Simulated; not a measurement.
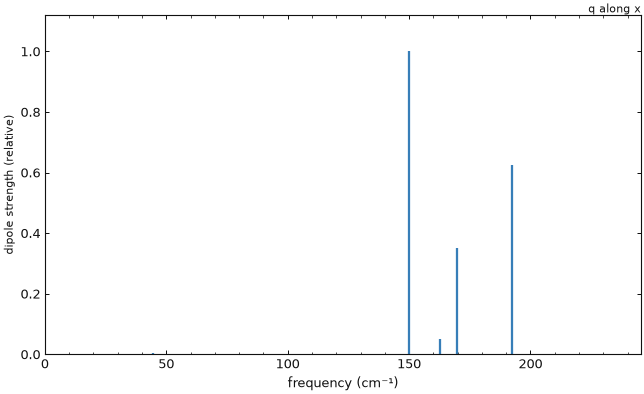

How it was computed, with an electronic-structure code: optical phonons of an insulator on the approach to the zone centre along x, y and z with the field of polar modes, imaginary frequencies are negative; plane waves with PAW datasets. Level: PBE, no spin polarisation.

```tsv
setting	value
wave cutoff	420 eV
k mesh	4×4×4
occupations	fixed
pressure	0 GPa
```

Starting cell:
```
CELL_PARAMETERS angstrom
7.61659 0.00000 0.00000
0.00000 7.61659 0.00000
0.00000 0.00000 7.61659
ATOMIC_POSITIONS crystal
Cd 0.50000 0.00000 0.75000
Cd 0.75000 0.50000 0.00000
Cd 0.00000 0.75000 0.50000
Cd 0.50000 0.00000 0.25000
Cd 0.25000 0.50000 0.00000
Cd 0.00000 0.25000 0.50000
Se 0.00000 0.50000 0.75000
Se 0.75000 0.00000 0.50000
Se 0.50000 0.75000 0.00000
Se 0.00000 0.50000 0.25000
Se 0.25000 0.00000 0.50000
Se 0.50000 0.25000 0.00000
```

Figure. Polar optical modes, transverse and longitudinal, approaching the zone centre along x for CdSe, space group Pm-3n (No. 223) (cell built by us, not taken from a database). The spectrum is scaled to its strongest line.

The transverse (TO, twofold) lines lie at 150.1 and 169.9 and the longitudinal (LO) ones at 162.6 and 192.5 cm⁻¹, the same along x, y and z by the cubic symmetry.

Keep in mind: response not fully shown to be converged on the k mesh.

The PBE phonon run behind this needed 13 min (wall time) on 4 threads of Arm Neoverse V2, with a peak memory of 5.7 GiB. Launch command: `dft run input.yaml --threads 4 --pin off --max-ram 8192MiB --backend cpu --events-out ev --progress --plain --runs-dir out`. The host was shared, and the program was a development build.
